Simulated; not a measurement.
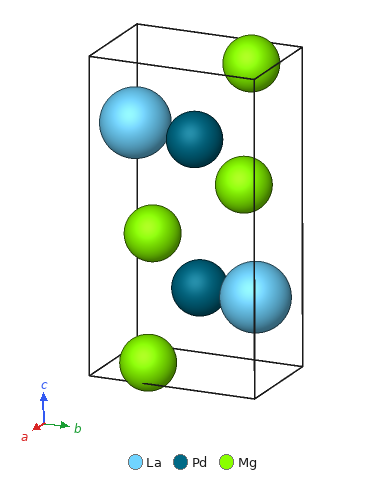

The crystal in a spheres-only representation, seen slightly off an axis. The lines enclose the simulation cell; boundary atoms appear with their images.

```xyz
8
Lattice="4.3345 0.0533 -0.0083 2.1022 -5.2253 -0.0611 0.0163 -0.0925 -8.7325" Properties=species:S:1:pos:R:3 pbc="T T T"
La    2.1460   -0.6512   -6.5049
La    4.2563   -4.5772   -2.3714
Pd    4.3594   -2.9567   -6.6176
Pd    2.1341   -2.3950   -2.0776
Mg    1.9679   -3.8484   -8.2433
Mg    4.2306   -1.7206   -3.9651
Mg    4.3920   -1.6052   -0.4604
Mg    2.0762   -3.6353   -4.9455
```

Run with an electronic-structure code, DFT, PAW plane waves, PBE and these settings: a cutoff energy of 420 eV, k-point mesh 5×4×2, Fermi-Dirac smearing of 0.1 eV, no spin polarisation.

> State the Bader charges by element.

La +1.02 to +1.06 e; Mg +0.79 to +0.95 e; Pd -2.79 to -2.63 e.

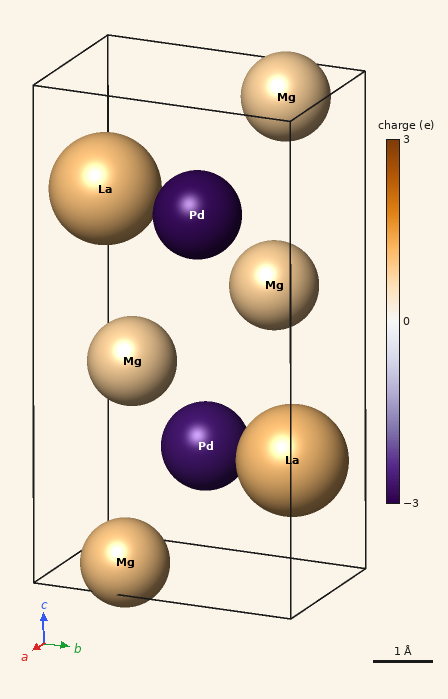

The atoms coloured by those charges.

Shown is a generated cell, made by substituting some atoms of a known structure, with the atoms shaken, as it stood before any relaxation. It was run through an electronic-structure code as a DFT input.

At this level of theory the cell isn't at rest (force components up to 0.7 eV/Å), so its distances can differ from those at equilibrium, the more so the softer the solid.

The run behind this (8 atoms in its input) took 58 s on 2 threads (processor not recorded). The program was a development build.
